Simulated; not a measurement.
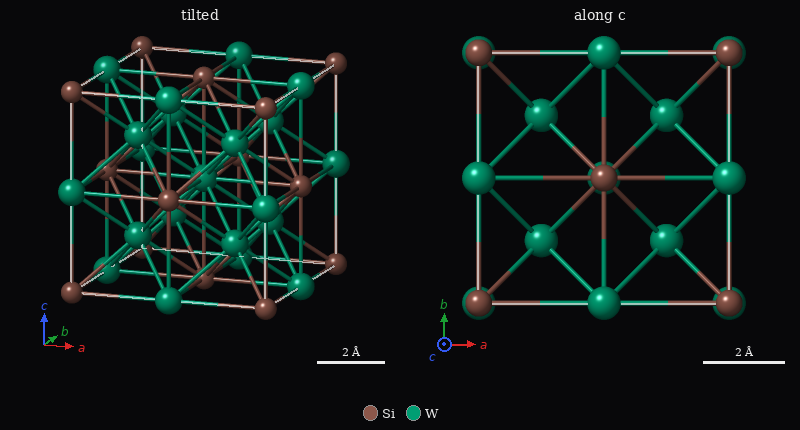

We look at a ball-and-stick model of the crystal slightly off an axis and along the c axis. Atoms at the boundary of the conventional unit cell (the box) are drawn once for each face, edge or corner they touch. Cell: a = 6.24 Å, b = 6.24 Å, c = 6.24 Å, α = 90.00°, β = 90.00°, γ = 90.00°.

Source of the structure: a structure type filled with these elements by a generator (whether the compound takes this form wasn't checked). Earlier steps of the study may have refined or changed the cell and positions. It was the input of a calculation with the program.

### What is this?

Chemical formula SiW₃. It is face-centred cubic, space group Fm-3m (No. 225). The prototype is D0₃ (BiF₃ or Fe₃Al type). In the cell are 4 Si, 12 W, which makes 4 formula units. Si is coordinated by 14 W at about 2.7 to 3.1 Å. W takes two kinds of site: 8c with four Si and four W in a cubic arrangement (about 2.7 Å to Si, 2.7 Å to W); 4b with eight W and six Si (about 2.7 Å to W, 3.1 Å to Si). Some metal-metal contacts may not be counted. The bonds build a three-dimensional framework.

Computational set-up: unnamed code, DFT PBE, scalar-relativistic, plane waves, PAW, plane waves up to 420 eV, k-points about 0.12 Å⁻¹ apart, Gaussian smearing of 0.1 eV, no spin polarisation.

### Metal or not?

No gap: in this calculation bands cross the Fermi level.

### What net charge does each kind of atom have (Bader)?

Si -0.17 e; W +0.06 e.

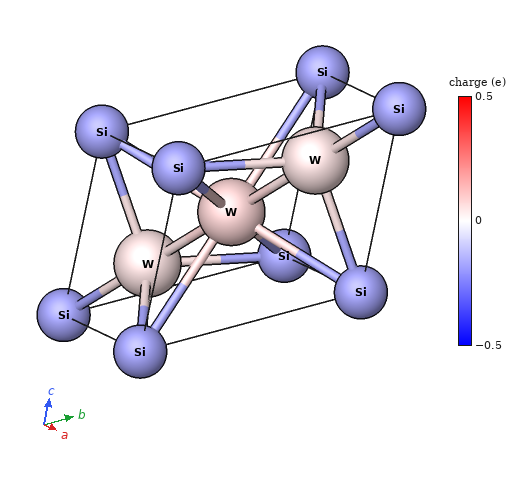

The atoms coloured by those charges. The run's cell of 4 atoms is drawn, so axes and origin can differ from the first picture.

### Is the structure relaxed at this level of theory?

Yes. All forces vanish to within 0.01 eV/Å. The pressure is 0.0 GPa, close to zero.

The PBE single point behind this (4 atoms in its input) needed 61 s on one thread of Arm Neoverse V2, with a peak memory of 0.46 GiB. Command: `dft run input.yaml --threads 1 --pin off --max-ram 2048MiB --backend cpu --events-out ev --progress --plain --runs-dir out`. The host was shared, and the program was a development build.
